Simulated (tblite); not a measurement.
## Single-point calculation of Na2Te

The run: single-point calculation of Na2Te (Fm-3m, 3 atoms in the cell). Method and program: with the settings of its input (tblite 0.8.0).

The structure was built on a prototype by a generator. Some settings of this run were made unusual or wrong on purpose. The geometry comes from this level: r2SCAN.

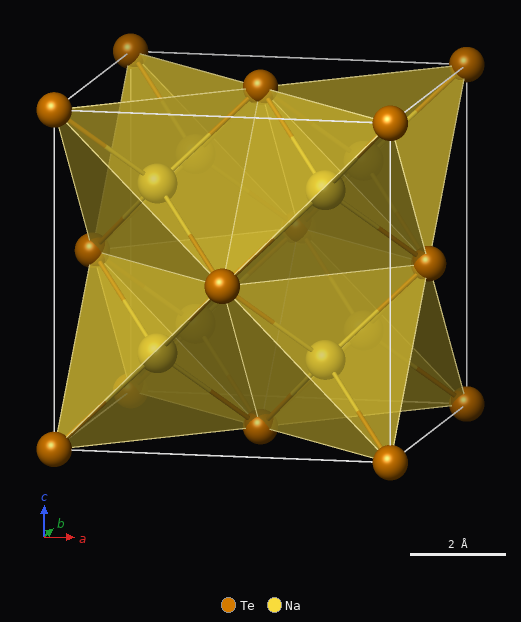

The structure (polyhedral view of the cell 4 times as large as that of the calculation, set on its symmetry axes, seen slightly off an axis; polyhedra are completed across the faces of the cell).

## Input
```python
import json
from ase import Atoms
from ase.build import make_supercell
from ase.units import Bohr, GPa, Hartree
from tblite.interface import Calculator

atoms = Atoms(['Te', 'Na', 'Na'],
              cell=[[-0.0, 3.639081, 3.639081], [3.639081, -0.0, 3.639081], [3.639081, 3.639081, 0.0]],
              scaled_positions=[[0.0, -0.0, -0.0], [0.25, 0.25, 0.25], [0.75, 0.75, 0.75]],
              pbc=True)
cluster = make_supercell(atoms, [[-1, 1, 1], [1, -1, 1], [1, 1, -1]])
calc = Calculator('GFN1-xTB', cluster.numbers, cluster.positions / Bohr, lattice=cluster.cell[:] / Bohr, periodic=cluster.pbc)
calc.set('temperature', 0.02 / Hartree)
calc.set('max-iter', 150)
res = calc.singlepoint()
levels = res.get('orbital-energies') * Hartree
nv = round(res.get('orbital-occupations').sum() / 2)
cells = len(cluster) // len(atoms)
out = {'energy_per_cell': res.get('energy') * Hartree / cells, 'homo': levels[nv - 1], 'lumo': levels[nv],
       'stress': (-res.get('virial') * Hartree / cluster.get_volume() / GPa).tolist(), 'charges': res.get('charges')[:len(atoms)].tolist(), 'electrons': 2 * nv / cells}
json.dump(out, open('results.json', 'w'))
for key, value in out.items():
    print(key, value)
```

Launched with:
```bash
python run.py
```

## Output
```
------------------------------------------------------------
  cycle        total energy    energy error   density error
------------------------------------------------------------
      1     -17.62088333373  -1.7568959E+01   6.7640889E-01
      2     -17.94532668131  -3.2444335E-01   3.0083219E-01
      3     -17.96574803418  -2.0421353E-02   1.7046066E-01
      4     -17.97675218354  -1.1004149E-02   6.6098262E-03
      5     -17.97690012757  -1.4794402E-04   3.1035563E-04
      6     -17.97690041340  -2.8583399E-07   8.5619782E-05
      7     -17.97690044512  -3.1716883E-08   7.8026462E-07
------------------------------------------------------------

 total:                                   0.358 sec
energy_per_cell -122.29409438342749
homo -6.949681542379798
lumo -5.460899794237981
stress [[-0.7510381940156386, 2.149766963118582e-05, 2.1497669630392193e-05], [2.149766963133339e-05, -0.7510381940156801, 2.1497669474568753e-05], [2.1497669630176847e-05, 2.1497669474552124e-05, -0.751038194015724]]
charges [-0.7681056838342527, 0.3841062100906449, 0.3839735658490708]
electrons 8.0
```

## Outcome

- outcome: converged
- space group (tolerance 0.01 Å): Fm-3m (225)
- electrons treated: 8
- total energy: −122.2941 eV
- band gap: 1.49 eV
- pressure: −0.75 GPa
- hardware: 1 thread of Arm Neoverse V1, 24 GiB of memory available, shared host
- wall time: 1 s
- peak memory: 0.094 GiB

Some settings of this run were drawn to be unusual or wrong. It converged; results that depend on the unusual settings are not reference values.
